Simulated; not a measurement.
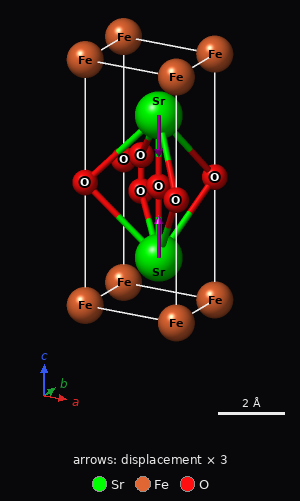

This is a relaxation of solid Sr2FeO4 (a generated structure, set up in P-6m2) (coarse preliminary run). The starting structure is drawn; purple arrows show the displacements (the part carried along by the change of the cell is left out), 3 times their true length.

Style: ball-and-stick. Shown: the cell of the calculation, slightly off an axis.

Method: DFT PBE, scalar-relativistic, plane waves, PAW. Set-up: plane-wave cutoff 420 eV; k-point mesh 6 × 6 × 2; occupations gaussian; smearing width 0.1 eV; collinear spin; cell and atoms relaxed; force threshold 0.04 eV/Å; at most 70 steps.

**Describe the change and its energy.**

The largest moves relative to the cell, 0.43 Å, are those of Sr atoms. O and Fe stay in place. The volume changes by +54.9 %, with a = b 4.040 → 4.723 Å (+16.9 %), c 7.587 → 8.602 Å (+13.4 %). Among the contacts that change: Sr–Sr 3.194 → 4.491 Å, Fe–Sr 2.827 → 3.532 Å, O–Sr 2.852 → 3.076 Å, O–Sr 3.204 → 3.415 Å. Bond angles that change, for instance: Sr–O–Sr 90.2° → 100.3°, O–Sr–O 90.2° → 100.3°, Sr–O–O 125.1° → 117.6°. The space group stays P-6m2 (No. 187). Over 11 accepted moves (14 points after the start) the energy falls by 540 meV per atom. Largest force component: 11 eV/Å at the start, 0.0038 eV/Å at the end. The pressure goes from 20.74 to 0.28 GPa. At 3 points the geometry stayed and the basis and grid were re-selected for the new cell (energy shift of 53.0 meV per atom at most each time). The run may lie on a higher electronic state than the lowest, so the end point isn't shown to be the ground-state structure.

Limits of the set-up: the k-point mesh is coarse for a cell with partly filled bands; layers or molecules are held without a dispersion correction, so any spacing between them is unreliable.

Run time: the PBE cell relaxation behind this (7 atoms in its input) took 3.5 min of wall time on one thread of Intel Xeon Gold 6455B (Sapphire Rapids), with a peak memory of 0.57 GiB. The command was `dft run input.yaml --threads 1 --pin off --max-ram 2560MiB --backend cpu --events-out ev --progress --plain --runs-dir out`. The host was shared with other jobs. The program was a development build.
